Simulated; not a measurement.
# Calculations on HF

## 1. Relaxation

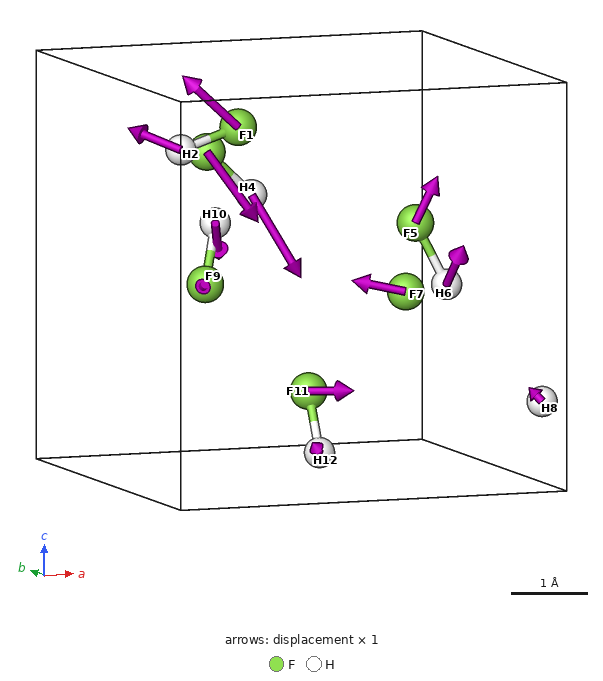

This is a relaxation of an amorphous cell of composition HF. The starting structure is drawn; purple arrows show the displacements, at their true length.

Style: ball-and-stick. Shown: the cell of the calculation, slightly off an axis.

The cell holds 6 HF. The run prepares the start of a later molecular dynamics calculation, from a guessed geometry.

These are results of an electronic-structure code, DFT PBEsol, scalar-relativistic, plane waves, PAW, not measurements. (plane-wave cutoff 420 eV; k-point mesh 1 × 1 × 1; occupations fermi dirac; smearing width 0.02 eV; no spin polarisation; atoms relaxed in a fixed cell; force threshold 0.3 eV/Å; at most 15 steps)

Describe the change and its energy.

The largest move is that of an H atom, 1.29 Å roughly along [1 −1 −2]. Largest moves by element: H 1.29 Å, F 1.19 Å. The cell doesn't change. Near-neighbour distances that change, for instance: F–H 0.934 → 1.030 Å, F–H 0.934 → 0.958 Å. After 10 accepted moves (11 points after the start) the energy has fallen by 1.980 eV per cell of the calculation. Largest force component left free by the constraints: 1.1 eV/Å at the start, 0.12 eV/Å at the end. 1 step only repeated the SCF at the same geometry. Cost: 10 s on 1 thread of Intel(R) Xeon(R) Platinum 8488C (Sapphire Rapids) (shared host), peak memory 0.35 GiB.

Limits of the set-up: the program's low-accuracy preset was used; the periodic images lie only 5.5 Å apart, so the values are limited by the cell's size.

## 2. Dynamics

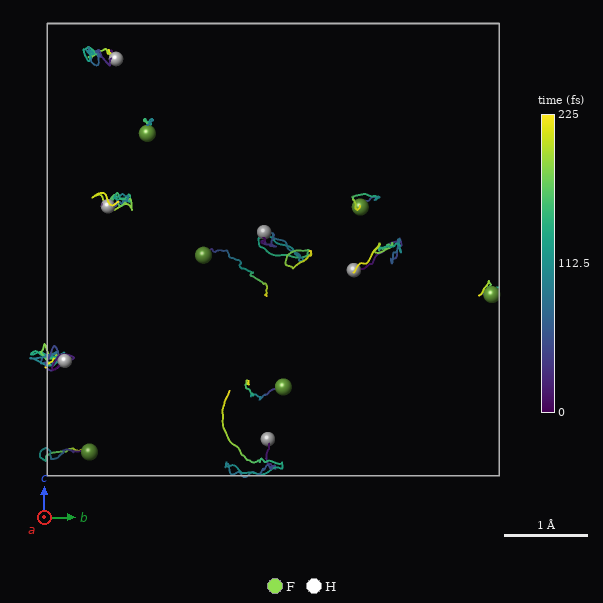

A Born-Oppenheimer molecular dynamics run of a periodic cell with 6 HF at 1.221 g/cm³, 225 fs long. Lines trace each atom's path, coloured by time; spheres stand at the starting positions. Seen along the a axis in the simulation cell.

Theory: DFT PBEsol, scalar-relativistic, plane waves, PAW. Run with plane-wave cutoff 420 eV; k-point mesh 1 × 1 × 1; Fermi-Dirac smearing 0.02 eV; low-accuracy preset; Langevin thermostat (NVT); set temperature 250 K; time step 0.75 fs; friction 0.02 per fs.

Input
```yaml
accuracy: low
crystal:
  lattice:
    - [5.464789, 0.0, 0.0]
    - [0.0, 5.464789, 0.0]
    - [0.0, 0.0, 5.464789]
  atoms:
    - { symbol: F, position: [0.03693056, 0.0932418, 1.05213081] }
    - { symbol: H, position: [-0.08248558, 0.15202785, 0.92164402] }
    - { symbol: F, position: [0.46164493, 0.69232664, 0.59414076] }
    - { symbol: H, position: [0.56699687, 0.67820095, 0.45465931] }
    - { symbol: F, position: [0.74966842, 0.22126897, 0.7570254] }
    - { symbol: H, position: [0.78372742, 0.13429065, 0.59587251] }
    - { symbol: F, position: [0.80966147, 0.98336678, 0.40051346] }
    - { symbol: H, position: [0.91469781, 1.03883922, 0.2541751] }
    - { symbol: F, position: [0.17757223, 0.34555844, 0.48747053] }
    - { symbol: H, position: [0.27868144, 0.47968862, 0.53851327] }
    - { symbol: F, position: [0.64664491, 0.52225595, 0.19615342] }
    - { symbol: H, position: [0.52310291, 0.48796332, 0.08073522] }
basis:
  ecutwfc: 420.0
kpoints:
  mp_grid: { grid: [1, 1, 1] }
hamiltonian:
  xc: pbesol
scf:
  occupations: { method: fermi_dirac, width: 0.02 }
  lower_state_search: "off"
md:
  timestep: 0.75
  n_steps: 300
  ensemble: nvt_langevin
  temperature: 250.0
  initial_velocities: maxwell_boltzmann
  seed: 133568
  friction: 0.02
```

Launched with:
```bash
dft run input.yaml --threads 1 --pin off --max-ram 3072MiB --backend cpu --events-out ev --progress --plain --runs-dir out
```

Describe the motion.

In the second half of the run the atoms are, in the root-mean-square, this far from where they began (common drift taken out): H 0.47 Å, F 0.44 Å. The heavy atoms stay within a fraction of a molecule's size of their starting places; so short a run doesn't tell a liquid from a solid. Over the second half the temperature averages 245 K (spread ±41 K). The potential energy in the second half lies on average 27.9 meV per atom above the first frame.

Limits of the set-up: the program's low-accuracy preset was used; the periodic images lie only 5.5 Å apart, so the values are limited by the cell's size.

## 3. Dynamics

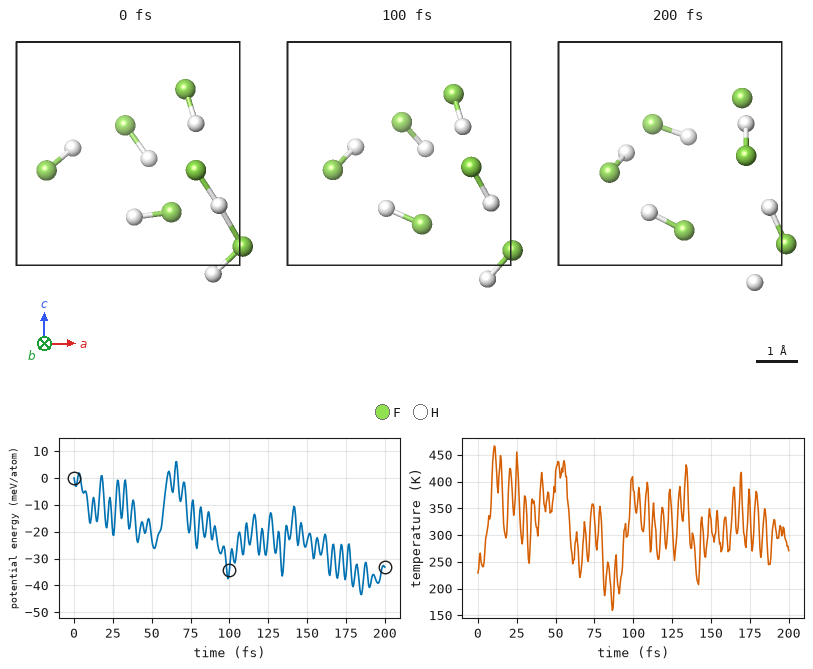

A Born-Oppenheimer molecular dynamics run of a periodic cell with 6 HF at 1.221 g/cm³, 200 fs long. It starts from the last geometry of an earlier run, with fresh velocities. Frames and the history of the run. The picture is a ball-and-stick view of the simulation cell, seen along the b axis.

The calculation used an electronic-structure code, DFT PBEsol, scalar-relativistic, plane waves, PAW. Set-up: plane-wave cutoff 420 eV; k-point mesh 1 × 1 × 1; Fermi-Dirac smearing 0.02 eV; low-accuracy preset; Langevin thermostat (NVT); set temperature 250 K; time step 0.5 fs; friction 0.01 per fs.

**Describe the run.**

In the second half of the run the atoms are, in the root-mean-square, this far from where they began (common drift taken out): H 0.46 Å, F 0.45 Å. The heavy atoms stay within a fraction of a molecule's size of their starting places; so short a run doesn't tell a liquid from a solid. Bond changes: 3 F–H bonds form between 122 fs and 148 fs; one F–H bond breaks at about 178 fs. The mean temperature in the second half is 317 K (standard deviation 43 K). The potential energy still changes at the end, so equilibrium isn't shown. The potential energy in the second half lies on average 27.3 meV per atom below the first frame.

Limits of the set-up: the program's low-accuracy preset was used; the periodic images lie only 5.5 Å apart, so the values are limited by the cell's size.

The run took 3.4 min on 1 thread of Intel(R) Xeon(R) Platinum 8488C (Sapphire Rapids), on a shared host, peak memory 0.36 GiB.
